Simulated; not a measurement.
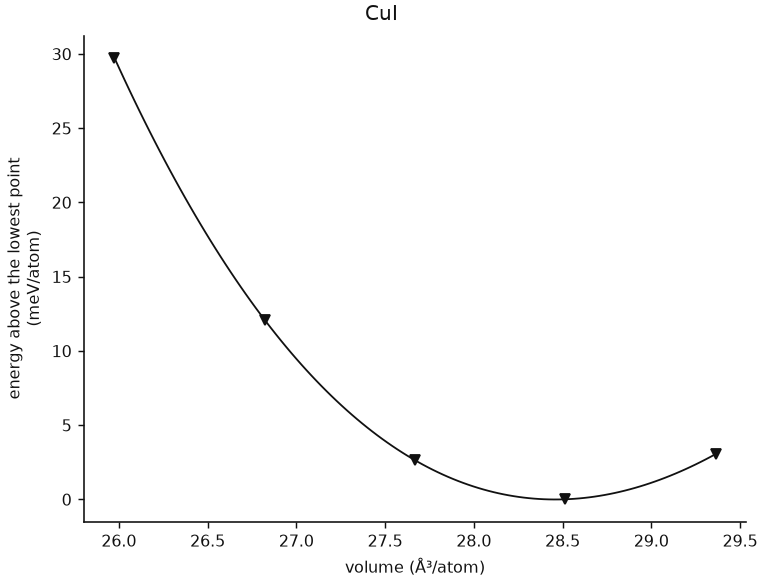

Plotted: energy above the lowest point against volume for CuI, space group F-43m (No. 216) (one of a set of cubic test structures, which need not be the stable phase).

Method: equation of state of a cubic crystal from periodic Kohn-Sham density functional theory without spin, third-order Birch-Murnaghan fit to the free energies; pressure corrected for the finite basis (development build). Level: HSE06.

- structure type: zinc blende
- atoms in cell: 2
- space group number: 216
- lattice centring: face-centred primitive
- k mesh: 4×4×4
- occupation method: Fermi–Dirac
- occupation width: 0.05 eV
- wave cutoff: 700 eV
- datasets: hard PAW
- density tolerance: 1e-10 eV
- bands: 22
- density cutoff ratio: 4
- search for lower states: default
- exchange singularity: regularized

From this curve and the settings, what does the calculation give for the pressure at the same points?

The pressure falls from 4.216 GPa at volume 25.97 Å³/atom to −1.046 GPa at 29.36 Å³/atom, and changes sign near 28.47 Å³/atom.

| volume (Å³/atom) | pressure (GPa) |
| --- | --- |
| 25.97 | 4.216 |
| 26.82 | 2.514 |
| 27.67 | 1.102 |
| 28.52 | −0.070 |
| 29.36 | −1.046 |

Keep in mind: pseudopotentials made with PBE, not this functional.
